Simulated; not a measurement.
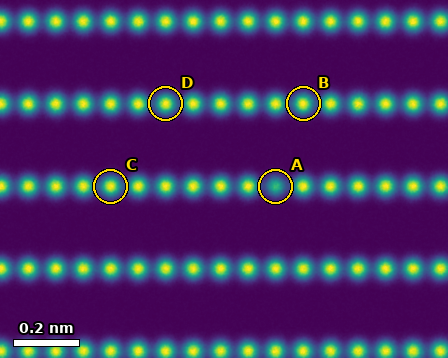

Dark-field STEM-like image of Ba (Fd-3m, No. 227) along [221]. Simulation: incoherent imaging, intensity Z^1.7 per atom, probe width 0.50 Å, thin sample. Shot noise was added.

The sample is 3 repeats (65.6 Å) thick. One point defect was put into the perfect crystal, without relaxing the atoms around it. Brightness is counted from the darkest point of the image. Host structure: the input geometry of an electronic-structure calculation (not necessarily at equilibrium); the starting structure was generated, so it need not be a known form of this composition.

Q: Which ringed column holds the defect, and does it scatter more or less than its equals?

A; it scatters less. The column holds 3 atoms (Ba) through the sample, and one Ba atom is missing, so its peak drops to about 65 % of that of its equals.

The calculation behind this (2 atoms in its input) took 1.6 s of wall time on 2 threads of Intel Xeon 6975P-C (Granite Rapids). The host was shared, and the program was a development build.
